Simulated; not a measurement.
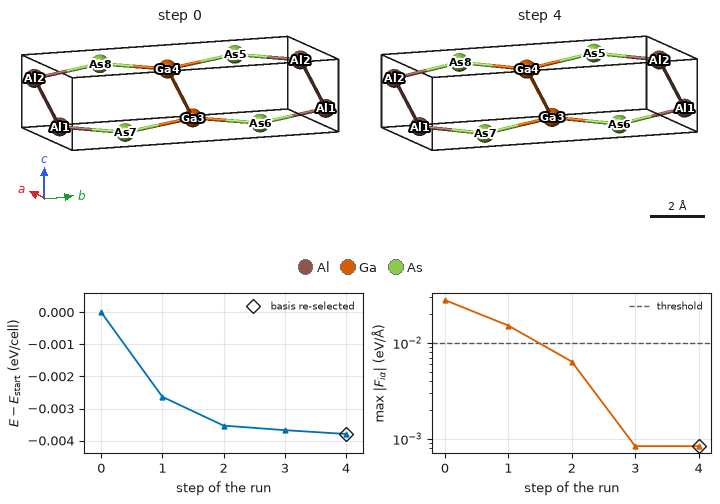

First and last geometry of a relaxation of solid AlGaAs2 (a generated structure, set up in Pmma), with the history of the run. The picture is a ball-and-stick view of the cell of the calculation, seen from a free direction.

The calculation used DFT PBE, scalar-relativistic, plane waves, PAW.

Input
```yaml
crystal:
  lattice:
    - [5.1875785863, 0.0, 0.0]
    - [0.0, 10.7128774464, 0.0]
    - [0.0, 0.0, 2.762812644]
  atoms:
    - { symbol: Al, position: [0.25, 0.0, 0.2449193258] }
    - { symbol: Al, position: [0.75, 0.0, 0.7550806742] }
    - { symbol: Ga, position: [0.25, 0.5, 0.2421119004] }
    - { symbol: Ga, position: [0.75, 0.5, 0.7578880996] }
    - { symbol: As, position: [0.75, 0.7535808536, 0.895142578] }
    - { symbol: As, position: [0.25, 0.7535808536, 0.104857422] }
    - { symbol: As, position: [0.25, 0.2464191464, 0.104857422] }
    - { symbol: As, position: [0.75, 0.2464191464, 0.895142578] }
basis:
  ecutwfc: 420
kpoints:
  mp_grid: { grid: [8, 4, 14] }
hamiltonian:
  xc: pbe
scf:
  occupations: { method: gaussian, width: 0.1 }
output:
  forces: true
  stress: true
  eigenvalues: true
relax:
  adjacent_minimum: "off"
  f_tol: 0.01
  max_steps: 80
  cell: { stress_tol: 0.05 }
```

Command:
```bash
dft run input.yaml --threads 1 --pin off --max-ram 2560MiB --backend cpu --events-out ev --progress --plain --runs-dir out
```

What do the curves and the structures tell?

Answer. It converged. The largest moves relative to the cell, 0.038 Å, are those of As5, As6, As7 and As8. As5 goes along +c. Largest moves by element: As 0.038 Å, Ga 0.013 Å, Al 0.008 Å. The volume changes by +0.3 %, with a 5.188 → 5.205 Å (+0.3 %), b 10.713 → 10.668 Å (−0.4 %), c 2.763 → 2.773 Å (+0.4 %). Near-neighbour distances that change, for instance: Ga3–Ga4 2.918 → 2.941 Å, Al1–Al2 2.926 → 2.943 Å, Ga3–Ga3 2.763 → 2.773 Å, Al1–Al1 2.763 → 2.773 Å. Among the angles between lasting bonds that change: As6–As5–As6 154.8° → 158.0°, Al2–As5–Ga4 163.7° → 161.5°. The space group stays Pmma (No. 51). Over 3 accepted moves (4 points after the start) the energy falls by 3.8 meV per cell of the calculation. The largest force component goes from 0.028 to 0.00084 eV/Å. Pressure: 0.15 GPa at the start and 0.00 GPa at the end. At 1 point the geometry stayed and the basis and grid were re-selected for the new cell (energy shift of 0.1 meV per cell of the calculation at most each time). Cost: 2.3 min on 1 thread of Intel(R) Xeon(R) Platinum 8559C (Emerald Rapids), with other jobs on the host, peak memory 0.99 GiB.

```csv
step,"E − E(0), meV/atom","largest force component, eV/Å","pressure, GPa","volume, Å³/atom",note
0,0.00,0.0280,0.15,19.193,
1,-0.33,0.0152,-0.11,19.263,
2,-0.44,0.0064,-0.01,19.243,
3,-0.46,0.0008,0.00,19.249,
4,-0.47,0.0008,0.00,19.249,"same geometry, new basis"
```
